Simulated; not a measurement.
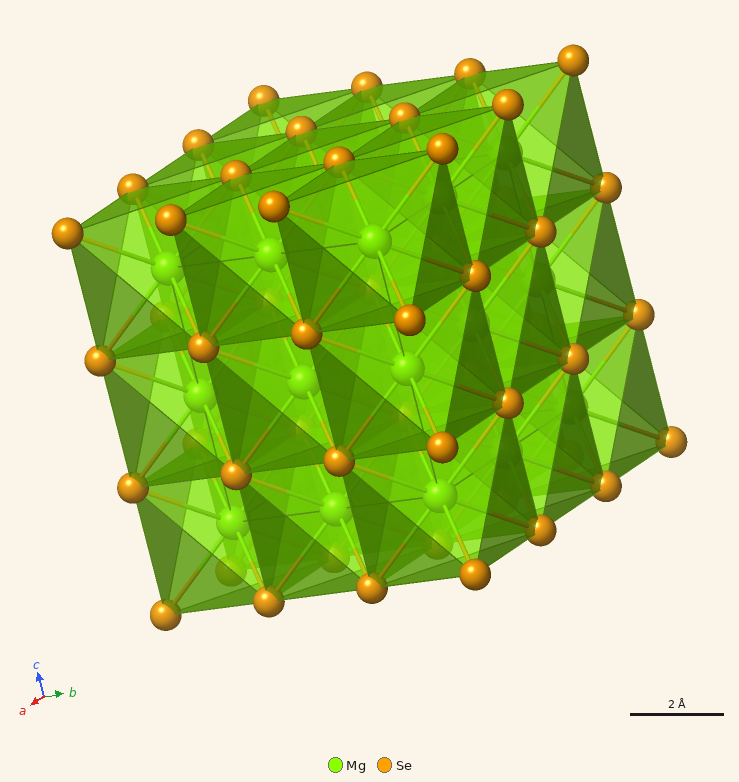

Fig. 1: The structure as given in the input (polyhedral view of the cell of the calculation, seen slightly off an axis; polyhedra are completed across the faces of the cell).

## Run report: MgSe, molecular dynamics (part 1 of 3)

System: MgSe (Fm-3m, 16 atoms in the cell).
Method: DFT, r2SCAN, plane waves, PAW.

The structure was built on a prototype by a generator. The run did not end well. The geometry comes from this level: r2SCAN. It belongs to a series of runs on one base structure; here: NVT, Nosé–Hoover thermostat at 800 K.

The input
```yaml
crystal:
  lattice:
    - [0.0, 5.4725387524, 5.4725387524]
    - [5.4725387524, 0.0, 5.4725387524]
    - [5.4725387524, 5.4725387524, 0.0]
  atoms:
    - { symbol: Mg, position: [0.0, 0.0, 0.0] }
    - { symbol: Se, position: [0.25, 0.25, 0.25] }
    - { symbol: Mg, position: [0.0, 0.0, 0.5] }
    - { symbol: Se, position: [0.25, 0.25, 0.75] }
    - { symbol: Mg, position: [0.0, 0.5, 0.0] }
    - { symbol: Se, position: [0.25, 0.75, 0.25] }
    - { symbol: Mg, position: [0.0, 0.5, 0.5] }
    - { symbol: Se, position: [0.25, 0.75, 0.75] }
    - { symbol: Mg, position: [0.5, 0.0, 0.0] }
    - { symbol: Se, position: [0.75, 0.25, 0.25] }
    - { symbol: Mg, position: [0.5, 0.0, 0.5] }
    - { symbol: Se, position: [0.75, 0.25, 0.75] }
    - { symbol: Mg, position: [0.5, 0.5, 0.0] }
    - { symbol: Se, position: [0.75, 0.75, 0.25] }
    - { symbol: Mg, position: [0.5, 0.5, 0.5] }
    - { symbol: Se, position: [0.75, 0.75, 0.75] }
kpoints:
  mp_grid: { grid: [2, 2, 2] }
hamiltonian:
  xc: r2scan
scf:
  occupations: { method: fermi_dirac, width: 0.069 }
md:
  ensemble: nvt_nose_hoover
  temperature: 800
  timestep: 3.0
  n_steps: 40
  initial_velocities: maxwell_boltzmann
  seed: 6673
```

Launch command:
```bash
dft run input.yaml --threads 4 --pin off --max-ram 3686MiB --backend cpu --events-out ev --progress --plain --runs-dir out
```

Output
```
Warning: md: disabling space-group detection — thermal motion breaks the input geometry's symmetry, so no spatial operation reduces the k-mesh or symmetrises the density; time reversal is kept, so that k and −k are solved as one point where they differ and the mesh holds both, and exact exchange and, on two spinor components, a DFT+U term hold to it where the run has them: on two components no moment then forms, and a state that bears one, which a typed moment (crystal.atoms[].spin; refused beside efield: under a hybrid functional) reaches, can lie lower, under hf by electronvolts; crystal.symmetry.detect: false (a key that needs symmetry detection or time reversal refuses this as the deck is read) with time_reversal: false beside it drops time reversal too
Engine: dft, aarch64-unknown-linux-gnu
Pseudopotentials: kind: paw
Pseudopotential: Mg, paw, valence charge 10, recommended cutoff 500 eV (meta_gga), Mg.paw
Pseudopotential: Se, paw, valence charge 16, recommended cutoff 500 eV (meta_gga), Se.paw
Functional definition: r2SCAN
  parameter k0 = 0.174
  parameter k1 = 0.065
  parameter a1 = 4.9479
  exchange = r2scan_x(k0 = k0, k1 = k1, a1 = a1)
  correlation = r2scan_c
Crystal: 16 atoms, lattice volume = 327.791 Å³
Basis set: ecut = 500 eV, 8363 PW (Γ), exchange–correlation on 240×240×240 points (64 copies of the dense FFT grid, shifted against one another)
Bands: 125, of which v1, the nominal top of the filled ones, is band 104 counted from 1 (103 counted from 0)
Symmetry: 1 space group operations
k-points: 8
Non-local potential: Mg, projectors of the file, l = 0: 3, l = 1: 2, l = 2: 1
Non-local potential: Se, projectors of the file, l = 0: 2, l = 1: 2, l = 2: 3, l = 3: 1
PAW form: soft (Blöchl's): semilocal exchange-correlation on the pseudo side does not see the compensation charge
PAW frozen core: Mg, regenerated for the run's functional (the file was generated under x = pbe(κ = 0.804, μ = 0.2195149727645171), c = pbe(β = 0.06672455060314922))
PAW frozen core: Se, regenerated for the run's functional (the file was generated under x = pbe(κ = 0.804, μ = 0.2195149727645171), c = pbe(β = 0.06672455060314922))
PAW one-centre angular grid: Mg, 302 points (default); XC on 224 Gauss nodes
PAW one-centre angular grid: Se, 590 points (default); XC on 160 Gauss nodes
Initial density: superposition of atomic densities (neutral atoms: chi_scale 0, normalization atom), corrected by the library's trained network
Initial wavefunctions: pseudopotential atomic-orbital guess
Functional: x = r2scan, c = r2scan; τ floored in thin density (d = 2e-4 eV/Å³)
SCF iter   1: F=—  HF=-59258.878368 eV  |F-HF|=—  |Δ(HF+E_count)|=         —  Δρ=7.04e-3  dr2=1.47e-1  dr2_τ=6.55e-2  ethr=1.77e-3  ⟨swp⟩=5.9  Hψ=3383  notcnv=0  defer=2
preconditioner: auto → Resta (q_TF=auto, 2.529 Å⁻¹)  ε∞=3.2  [insulator: Δε(μ)=2.463 eV  Ē_g=11.073 eV  σ=0.069 eV  W_gap=1.00  n_scr=88 (ndim 8)  ℏωp=16.4 eV  f_vac=0.000  D(μ)=0.00/eV (n_scr^D=0)  ε∞_Penn≈3.2]
SCF iter   2: F=—  HF=-59259.211143 eV  |F-HF|=—  |Δ(HF+E_count)|=   3.33e-1  Δρ=3.67e-3  dr2=5.32e-2  dr2_τ=7.42e-4  ethr=7.06e-5  ⟨swp⟩=3.0  Hψ=2039  notcnv=0  defer=113
SCF iter   3: F=—  HF=-59259.207470 eV  |F-HF|=—  |Δ(HF+E_count)|=   3.67e-3  Δρ=9.75e-4  dr2=3.85e-3  dr2_τ=1.09e-4  ethr=2.56e-5  ⟨swp⟩=2.0  Hψ=1171  notcnv=0  defer=73
automatic band count: iteration 3 solves 120 bands in place of 125: the levels show a gap, and the empty bands left out lie too high to hold charge; the band table lists the bands solved (type scf.n_extra_bands for more)
SCF iter   4: F=—  HF=-59259.207672 eV  |F-HF|=—  |Δ(HF+E_count)|=   2.02e-4  Δρ=3.24e-4  dr2=2.22e-4  dr2_τ=8.81e-6  ethr=1.85e-6  ⟨swp⟩=2.0  Hψ=1143  notcnv=0  defer=73
SCF iter   5: F=—  HF=-59259.207691 eV  |F-HF|=—  |Δ(HF+E_count)|=   1.91e-5  Δρ=7.56e-5  dr2=2.12e-5  dr2_τ=9.27e-7  ethr=1.07e-7  ⟨swp⟩=2.0  Hψ=1655  notcnv=0  defer=73
SCF iter   6: F=—  HF=-59259.207693 eV  |F-HF|=—  |Δ(HF+E_count)|=   1.80e-6  Δρ=1.23e-5  dr2=4.81e-7  dr2_τ=7.79e-9  ethr=1.02e-8  ⟨swp⟩=2.0  Hψ=1655  notcnv=0  defer=73
SCF iter   7: F=—  HF=-59259.207855 eV  |F-HF|=—  |Δ(HF+E_count)|=   1.62e-4  Δρ=2.02e-6  dr2=1.55e-8  dr2_τ=2.87e-10  ethr=7.69e-12  ⟨swp⟩=3.0  Hψ=3755  notcnv=0
SCF iter   8: F=-59259.207855 eV  HF=-59259.207855 eV  |F-HF|=3.64e-11  |Δ(HF+E_count)|=   9.32e-9  Δρ=3.63e-7  dr2=4.23e-10  dr2_τ=1.95e-11  ethr=7.44e-12  ⟨swp⟩=2.0  Hψ=2819  notcnv=0
SCF 1 converged in 8 iterations: F = -59259.207855 eV  dr2 = 4.23e-10
  greatest PAW one-centre occupation: 1.000 electrons in one spin orbital (limit 2), on the Mg atom at site 4 (counted from 0), in its partial waves of l = 0
md step     0: t =     0.00 fs  T =   800.0 K  F+E_penalty+E_count = -59259.20785466 eV  E_kin = 1.551120 eV  conserved = -59257.65673467 eV  (8 SCF iters)
Initial density: handed on by an earlier stage of this run
Initial wavefunctions: those handed on with the density
iter 1 solved again at ethr=8.23e-6 eV; its pass at ethr=3.10e-3 eV (dr2=1.71e-2 eV) is discarded
SCF iter   1: F=—  HF=-59259.174612 eV  |F-HF|=—  |Δ(HF+E_count)|=         —  Δρ=2.87e-3  dr2=1.73e-2  dr2_τ=2.75e-2  ethr=8.23e-6  ⟨swp⟩=2.8  Hψ=4627  notcnv=0  defer=1
automatic band count: iteration 1 solves 120 bands in place of 125: the levels show a gap, and the empty bands left out lie too high to hold charge; the band table lists the bands solved (type scf.n_extra_bands for more)
preconditioner: auto → Resta (q_TF=auto, 2.529 Å⁻¹)  ε∞=3.4  [insulator: Δε(μ)=2.450 eV  Ē_g=10.491 eV  σ=0.069 eV  W_gap=1.00  n_scr=88 (ndim 8)  ℏωp=16.4 eV  f_vac=0.000  D(μ)=0.00/eV (n_scr^D=0)  ε∞_Penn≈3.4]
SCF iter   2: F=—  HF=-59259.189263 eV  |F-HF|=—  |Δ(HF+E_count)|=   1.47e-2  Δρ=1.57e-3  dr2=4.96e-3  dr2_τ=2.16e-4  ethr=8.23e-6  ⟨swp⟩=2.0  Hψ=1879  notcnv=0
SCF iter   3: F=—  HF=-59259.189908 eV  |F-HF|=—  |Δ(HF+E_count)|=   6.45e-4  Δρ=1.80e-4  dr2=7.30e-5  dr2_τ=5.52e-6  ethr=2.38e-6  ⟨swp⟩=2.0  Hψ=1784  notcnv=0
SCF iter   4: F=—  HF=-59259.189964 eV  |F-HF|=—  |Δ(HF+E_count)|=   5.59e-5  Δρ=7.96e-5  dr2=1.45e-5  dr2_τ=4.57e-7  ethr=3.51e-8  ⟨swp⟩=2.0  Hψ=1784  notcnv=0
SCF iter   5: F=—  HF=-59259.190135 eV  |F-HF|=—  |Δ(HF+E_count)|=   1.71e-4  Δρ=1.54e-5  dr2=1.18e-6  dr2_τ=7.00e-8  ethr=6.96e-9  ⟨swp⟩=2.0  Hψ=1728  notcnv=0
SCF iter   6: F=—  HF=-59259.190135 eV  |F-HF|=—  |Δ(HF+E_count)|=   3.51e-7  Δρ=7.39e-6  dr2=1.28e-7  dr2_τ=6.27e-9  ethr=5.65e-10  ⟨swp⟩=2.0  Hψ=1728  notcnv=0
SCF iter   7: F=-59259.190135 eV  HF=-59259.190135 eV  |F-HF|=3.11e-9  |Δ(HF+E_count)|=   1.54e-7  Δρ=1.53e-6  dr2=9.81e-9  dr2_τ=2.08e-10  ethr=7.69e-12  ⟨swp⟩=4.0  Hψ=3080  notcnv=0
SCF 2 converged in 7 iterations: F = -59259.190135 eV  dr2 = 9.81e-9
  greatest PAW one-centre occupation: 1.000 electrons in one spin orbital (limit 2), on the Mg atom at site 14 (counted from 0), in its partial waves of l = 0
md step     1: t =     3.00 fs  T =   790.9 K  F+E_penalty+E_count = -59259.19013485 eV  E_kin = 1.533412 eV  conserved = -59257.65672673 eV  (7 SCF iters)
[... from here on the SCF iterations and repeated set-up lines of each step are left out, up to the last step ...]
SCF 3 converged in 7 iterations: F = -59259.137605 eV  dr2 = 9.61e-9
md step     2: t =     6.00 fs  T =   763.9 K  F+E_penalty+E_count = -59259.13760506 eV  E_kin = 1.481062 eV  conserved = -59257.65658893 eV  (7 SCF iters)
SCF 4 converged in 7 iterations: F = -59259.052863 eV  dr2 = 9.18e-9
md step     3: t =     9.00 fs  T =   720.4 K  F+E_penalty+E_count = -59259.05286251 eV  E_kin = 1.396751 eV  conserved = -59257.65632053 eV  (7 SCF iters)
SCF 5 converged in 7 iterations: F = -59258.940680 eV  dr2 = 8.15e-9
md step     4: t =    12.00 fs  T =   662.9 K  F+E_penalty+E_count = -59258.94067991 eV  E_kin = 1.285357 eV  conserved = -59257.65592835 eV  (7 SCF iters)
SCF 6 converged in 5 iterations: F = -59258.807834 eV  dr2 = 5.16e-9
md step     5: t =    15.00 fs  T =   595.1 K  F+E_penalty+E_count = -59258.80783378 eV  E_kin = 1.153746 eV  conserved = -59257.65543095 eV  (5 SCF iters)
SCF 7 converged in 4 iterations: F = -59258.662756 eV  dr2 = 1.46e-9
md step     6: t =    18.00 fs  T =   521.1 K  F+E_penalty+E_count = -59258.66275615 eV  E_kin = 1.010397 eV  conserved = -59257.65485908 eV  (4 SCF iters)
SCF 8 converged in 4 iterations: F = -59258.514980 eV  dr2 = 3.47e-10
md step     7: t =    21.00 fs  T =   446.0 K  F+E_penalty+E_count = -59258.51498003 eV  E_kin = 0.864814 eV  conserved = -59257.65425830 eV  (4 SCF iters)
SCF 9 converged in 3 iterations: F = -59258.374376 eV  dr2 = 2.75e-9
md step     8: t =    24.00 fs  T =   374.8 K  F+E_penalty+E_count = -59258.37437582 eV  E_kin = 0.726772 eV  conserved = -59257.65368730 eV  (3 SCF iters)
SCF 10 converged in 3 iterations: F = -59258.250221 eV  dr2 = 2.21e-9
md step     9: t =    27.00 fs  T =   312.2 K  F+E_penalty+E_count = -59258.25022132 eV  E_kin = 0.605409 eV  conserved = -59257.65320991 eV  (3 SCF iters)
SCF 11 converged in 7 iterations: F = -59258.150206 eV  dr2 = 2.16e-9
md step    10: t =    30.00 fs  T =   262.1 K  F+E_penalty+E_count = -59258.15020620 eV  E_kin = 0.508278 eV  conserved = -59257.65288570 eV  (7 SCF iters)
SCF 12 converged in 3 iterations: F = -59258.079525 eV  dr2 = 1.19e-8
md step    11: t =    33.00 fs  T =   227.2 K  F+E_penalty+E_count = -59258.07952500 eV  E_kin = 0.440500 eV  conserved = -59257.65275949 eV  (3 SCF iters)
SCF 13 converged in 3 iterations: F = -59258.040236 eV  dr2 = 2.82e-9
md step    12: t =    36.00 fs  T =   208.5 K  F+E_penalty+E_count = -59258.04023592 eV  E_kin = 0.404167 eV  conserved = -59257.65284673 eV  (3 SCF iters)
SCF 14 converged in 4 iterations: F = -59258.031042 eV  dr2 = 1.71e-9
md step    13: t =    39.00 fs  T =   205.3 K  F+E_penalty+E_count = -59258.03104205 eV  E_kin = 0.398151 eV  conserved = -59257.65312729 eV  (4 SCF iters)
SCF 15 converged in 3 iterations: F = -59258.047593 eV  dr2 = 6.63e-9
md step    14: t =    42.00 fs  T =   215.8 K  F+E_penalty+E_count = -59258.04759302 eV  E_kin = 0.418387 eV  conserved = -59257.65354880 eV  (3 SCF iters)
SCF 16 converged in 3 iterations: F = -59258.083284 eV  dr2 = 3.33e-9
md step    15: t =    45.00 fs  T =   236.5 K  F+E_penalty+E_count = -59258.08328375 eV  E_kin = 0.458629 eV  conserved = -59257.65403216 eV  (3 SCF iters)
SCF 17 converged in 3 iterations: F = -59258.130427 eV  dr2 = 6.90e-9
md step    16: t =    48.00 fs  T =   263.8 K  F+E_penalty+E_count = -59258.13042687 eV  E_kin = 0.511553 eV  conserved = -59257.65449028 eV  (3 SCF iters)
SCF 18 converged in 3 iterations: F = -59258.181568 eV  dr2 = 2.06e-9
md step    17: t =    51.00 fs  T =   294.0 K  F+E_penalty+E_count = -59258.18156797 eV  E_kin = 0.570006 eV  conserved = -59257.65484694 eV  (3 SCF iters)
SCF 19 converged in 3 iterations: F = -59258.230663 eV  dr2 = 4.20e-9
md step    18: t =    54.00 fs  T =   324.0 K  F+E_penalty+E_count = -59258.23066272 eV  E_kin = 0.628136 eV  conserved = -59257.65505140 eV  (3 SCF iters)
SCF 20 converged in 3 iterations: F = -59258.273861 eV  dr2 = 4.60e-9
md step    19: t =    57.00 fs  T =   351.8 K  F+E_penalty+E_count = -59258.27386106 eV  E_kin = 0.682156 eV  conserved = -59257.65509122 eV  (3 SCF iters)
SCF 21 converged in 7 iterations: F = -59258.309733 eV  dr2 = 5.04e-9
md step    20: t =    60.00 fs  T =   376.8 K  F+E_penalty+E_count = -59258.30973254 eV  E_kin = 0.730590 eV  conserved = -59257.65499160 eV  (7 SCF iters)
SCF 22 converged in 3 iterations: F = -59258.338907 eV  dr2 = 1.06e-8
md step    21: t =    63.00 fs  T =   399.2 K  F+E_penalty+E_count = -59258.33890668 eV  E_kin = 0.773946 eV  conserved = -59257.65481002 eV  (3 SCF iters)
SCF 23 converged in 3 iterations: F = -59258.363249 eV  dr2 = 7.73e-9
md step    22: t =    66.00 fs  T =   419.8 K  F+E_penalty+E_count = -59258.36324900 eV  E_kin = 0.813937 eV  conserved = -59257.65461979 eV  (3 SCF iters)
SCF 24 converged in 3 iterations: F = -59258.384809 eV  dr2 = 1.28e-8
md step    23: t =    69.00 fs  T =   439.7 K  F+E_penalty+E_count = -59258.38480887 eV  E_kin = 0.852474 eV  conserved = -59257.65448399 eV  (3 SCF iters)
SCF 25 converged in 3 iterations: F = -59258.404831 eV  dr2 = 6.73e-9
md step    24: t =    72.00 fs  T =   459.4 K  F+E_penalty+E_count = -59258.40483110 eV  E_kin = 0.890686 eV  conserved = -59257.65444903 eV  (3 SCF iters)
SCF 26 converged in 3 iterations: F = -59258.423087 eV  dr2 = 1.48e-8
md step    25: t =    75.00 fs  T =   478.7 K  F+E_penalty+E_count = -59258.42308697 eV  E_kin = 0.928244 eV  conserved = -59257.65452643 eV  (3 SCF iters)
SCF 27 converged in 4 iterations: F = -59258.437693 eV  dr2 = 8.55e-10
md step    26: t =    78.00 fs  T =   496.8 K  F+E_penalty+E_count = -59258.43769270 eV  E_kin = 0.963153 eV  conserved = -59257.65468871 eV  (4 SCF iters)
SCF 28 converged in 3 iterations: F = -59258.445450 eV  dr2 = 1.26e-8
md step    27: t =    81.00 fs  T =   511.7 K  F+E_penalty+E_count = -59258.44545035 eV  E_kin = 0.992054 eV  conserved = -59257.65488019 eV  (3 SCF iters)
SCF 29 converged in 3 iterations: F = -59258.442635 eV  dr2 = 8.99e-9
md step    28: t =    84.00 fs  T =   521.4 K  F+E_penalty+E_count = -59258.44263469 eV  E_kin = 1.010980 eV  conserved = -59257.65503534 eV  (3 SCF iters)
SCF iter   1: F=—  HF=-59258.426031 eV  |F-HF|=—  |Δ(HF+E_count)|=         —  Δρ=3.85e-5  dr2=9.90e-7  dr2_τ=3.84e-6  ethr=5.35e-9  ⟨swp⟩=4.6  Hψ=2810  notcnv=0  defer=68
automatic band count: iteration 1 solves 120 bands in place of 125: the levels show a gap, and the empty bands left out lie too high to hold charge; the band table lists the bands solved (type scf.n_extra_bands for more)
preconditioner: auto → Resta (q_TF=auto, 2.529 Å⁻¹)  ε∞=3.5  [insulator: Δε(μ)=2.459 eV  Ē_g=10.433 eV  σ=0.069 eV  W_gap=1.00  n_scr=88 (ndim 8)  ℏωp=16.4 eV  f_vac=0.001  D(μ)=0.00/eV (n_scr^D=0)  ε∞_Penn≈3.5]
SCF iter   2: F=—  HF=-59258.426038 eV  |F-HF|=—  |Δ(HF+E_count)|=   7.15e-6  Δρ=1.73e-5  dr2=1.71e-7  dr2_τ=8.57e-8  ethr=4.76e-10  ⟨swp⟩=2.0  Hψ=1944  notcnv=0  defer=68
SCF iter   3: F=—  HF=-59258.426039 eV  |F-HF|=—  |Δ(HF+E_count)|=   9.77e-7  Δρ=3.31e-6  dr2=1.80e-8  dr2_τ=2.76e-9  ethr=8.21e-11  ⟨swp⟩=2.0  Hψ=1724  notcnv=0  defer=68
SCF iter   4: F=-59258.426039 eV  HF=-59258.426039 eV  |F-HF|=4.87e-10  |Δ(HF+E_count)|=   3.53e-8  Δρ=7.44e-7  dr2=2.00e-9  dr2_τ=1.02e-10  ethr=7.69e-12  ⟨swp⟩=4.0  Hψ=2910  notcnv=0
SCF 30 converged in 4 iterations: F = -59258.426039 eV  dr2 = 2.00e-9
md step    29: t =    87.00 fs  T =   524.2 K  F+E_penalty+E_count = -59258.42603941 eV  E_kin = 1.016397 eV  conserved = -59257.65509107 eV  (4 SCF iters)
```

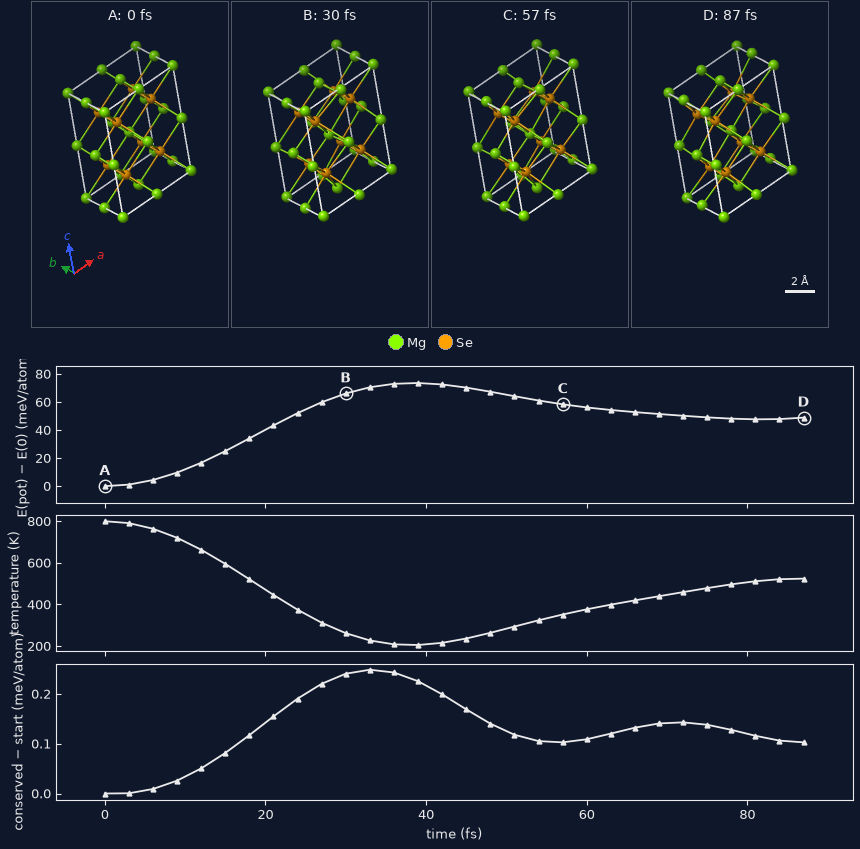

Fig. 2: Frames of the molecular dynamics (ball-and-stick, reduced simulation cell, seen slightly off an axis) above the curves, on which the letters mark them. The trajectory kept here has 30 frames over 87 fs. The temperature starts at 800 K, ranges from 205 to 800 K and averages 407 K over the second half. The potential energy ends 48.9 meV/atom above its first value. The conserved quantity stays within 0.25 meV/atom. With the common drift removed, the root-mean-square displacement is 0.18 Å, and Se16 has moved furthest (0.30 Å).

```
Step cancelled. What follows is not a result of the run: it is the report of the last solve that finished, which converged after 4 SCF iterations.
Free energy (F): -59258.426039 eV
Harris-Foulkes:  -59258.426039 eV  (|F-HF|=4.87e-10)
Internal energy: -59258.426039 eV  (E = F + TS)
E sigma→0 (E₀):  -59258.426039 eV
Entropy (-TS):   -0.000000 eV (-0.000 meV/atom)
Fermi energy:    8.681072 eV
--- Per-component energies (eV) ---
  E_band       = -5844.845791
  E_kinetic    = 1579.272207
  E_local      = -30865.776313  (includes V_loc(G=0)·N_el)
  E_nonlocal   = -4007.304026
  E_hartree    = 13628.168107
  E_xc         = -1019.356880
  E_vxc        = -1180.860578  (∫ρ·V_xc dr)
  E_paw        = -17768.058993  (= ΣΔE_a)
  E_vpaw       = 1311.913148  (= ΣTr[D̂ρ^β])
  E_aug_tail   = -0.001680  (compensation charges beyond the density's cutoff)
  E_vtau       = 61.575832  (kinetic-family band-sum trace: ∫τ·v_τ [+ j·A + Jᵃ·Aᵃ] dr)
  E_ewald      = -20791.040633
  E_core_change = -14.327827  (= ΣΔE_core)
  E_smearing   = -0.000000  (= −TS)
  E_closure    = -0.000000  (closes the sum)
  Σ components = -59258.426039   (vs F -59258.426039, Δ=0.00e0)
```

Timing: a run of the r2SCAN dynamics calculation behind this (16 atoms in its input) was stopped at its time limit after 7.6 min of wall time on 4 threads of Arm Neoverse N1, with a peak memory of 2.3 GiB. The host was shared, so the time is rough. The program was a development build.
